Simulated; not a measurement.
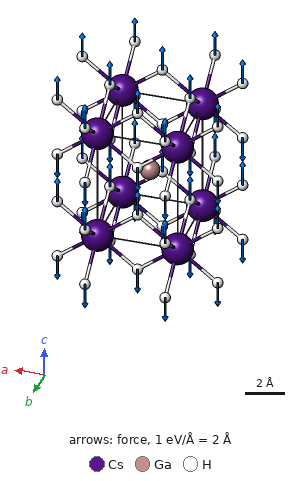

Starting geometry of a crystal of CsGaH4 (built on the NaHoF4-123 type type) with the computed forces as blue arrows. A ball-and-stick model of the cell of the calculation, seen from a free direction.

Theory: DFT, PBEsol, plane waves, PAW.

The input:
```yaml
crystal:
  lattice:
    - [4.37319494, 0.0, 0.0]
    - [0.0, 4.37319494, 0.0]
    - [0.0, 0.0, 6.29348284]
  atoms:
    - { symbol: Cs, position: [0.0, 0.0, 0.0] }
    - { symbol: Ga, position: [0.5, 0.5, 0.5] }
    - { symbol: H, position: [0.5, 0.0, 0.73274685] }
    - { symbol: H, position: [0.0, 0.5, 0.26725315] }
    - { symbol: H, position: [0.5, 0.0, 0.26725315] }
    - { symbol: H, position: [0.0, 0.5, 0.73274685] }
kpoints:
  mp_grid: { grid: [6, 6, 4] }
hamiltonian:
  xc: pbesol
scf:
  occupations: { method: fermi_dirac, width: 0.03 }
relax:
  f_tol: 0.01
  cell: {}
  max_steps: 120
output:
  write_density: true
  write_potential: true
  elf: true
  volumetric_format: npy
```

Run as
```bash
dft run input.yaml --threads 2 --pin off --max-ram 2211MiB --backend cpu --events-out ev --progress --plain --runs-dir out
```

### Is this structure relaxed? If not, where do the atoms go?

It isn't relaxed: the largest force vector, on H atoms, is 0.75 eV/Å. The atoms end up moving mostly along the starting forces (cosine between the two patterns 1.00). Over 8 accepted moves (10 points after the start) the energy falls by 505 meV per atom. Largest force component: 0.75 eV/Å at the start, under 0.0001 eV/Å at the end. The pressure goes from −5.61 to 0.00 GPa. At 2 points the geometry stayed and the basis and grid were re-selected for the new cell (energy shift of 1.1 meV per atom at most each time). The largest moves relative to the cell, 0.48 Å, are those of H3, H4, H5 and H6. H3 goes along −c. Ga and Cs stay in place. The volume changes by −38.2 %, with a = b 4.373 → 3.387 Å (−22.5 %), c 6.293 → 6.486 Å (+3.1 %). Near-neighbour distances that change, for instance: Cs1–Cs1 4.373 → 3.387 Å, Ga2–H3 2.632 → 1.980 Å, Cs1–H3 2.759 → 2.790 Å. Among the angles between lasting bonds that change: Cs1–H4–Cs1 104.9° → 74.7°. The space group stays P4/mmm (No. 123).

The PBEsol relaxation behind this (6 atoms in its input) took 7.7 s of wall time on 2 threads of AMD EPYC 9R45 (Zen 5), with a peak memory of 0.51 GiB. The host was shared, so the time is rough. The program was a development build.
